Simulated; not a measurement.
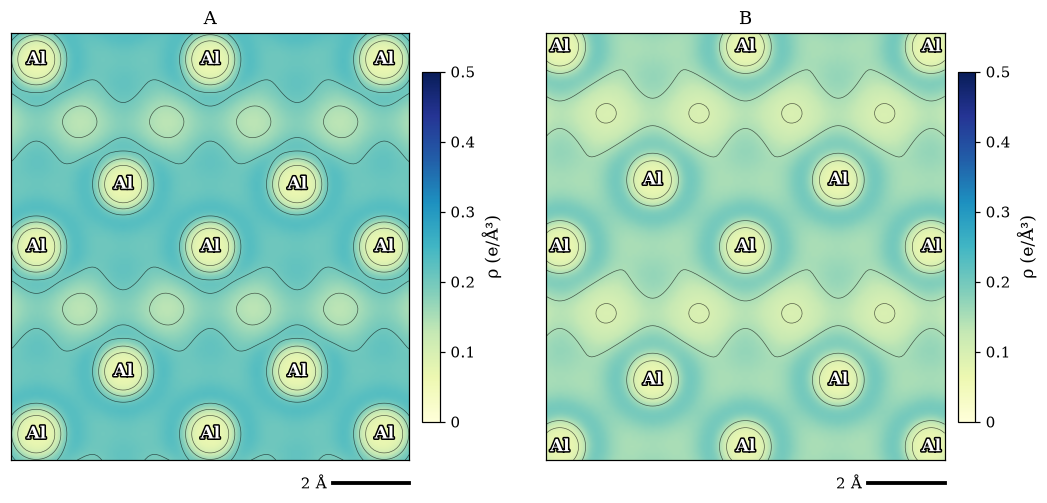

Al. The valence electron density of two cells that differ in size, on the (110) plane of each (indices in the axes of the calculation cell), at one length scale and on one colour scale: B has 18.9 Å³ an atom and A 15.5.

Method: DFT, revPBE, plane waves (420 eV) with PAW, scalar-relativistic.

Core electrons are frozen (PAW), and the valence fields are smoothed inside the atomic spheres.

The larger cell:

```cif
data_structure
_symmetry_space_group_name_H-M 'P 1'
_symmetry_Int_Tables_number 1
_cell_length_a 3.0040
_cell_length_b 3.0040
_cell_length_c 4.8325
_cell_angle_alpha 90.000
_cell_angle_beta 90.000
_cell_angle_gamma 120.000
_cell_volume 37.77
loop_
_atom_site_label
_atom_site_type_symbol
_atom_site_fract_x
_atom_site_fract_y
_atom_site_fract_z
_atom_site_occupancy
Al1 Al 0.33333 0.66667 0.25000 1
Al2 Al 0.66667 0.33333 0.75000 1
```

The smaller cell: a = 2.813 Å, b = 2.813 Å, c = 4.526 Å, α = 90.00°, β = 90.00°, γ = 120.00°.

Q: What does the compression do to the bonding and the properties?

A: From the larger cell to the smaller, the shortest Al–Al contact goes from 2.97 to 2.79 Å, and the density at its midpoint from 0.17 to 0.22 e/Å³; the pressure goes from −6 to 7 GPa.

Timing: of two timed runs behind this (revPBE equation of state; inputs of 2 atoms), the shorter took 1.9 s of wall time and the longer 2.2 s, on 2 threads of Arm Neoverse N1. The hosts were shared, so the times are rough. The program was a development build.
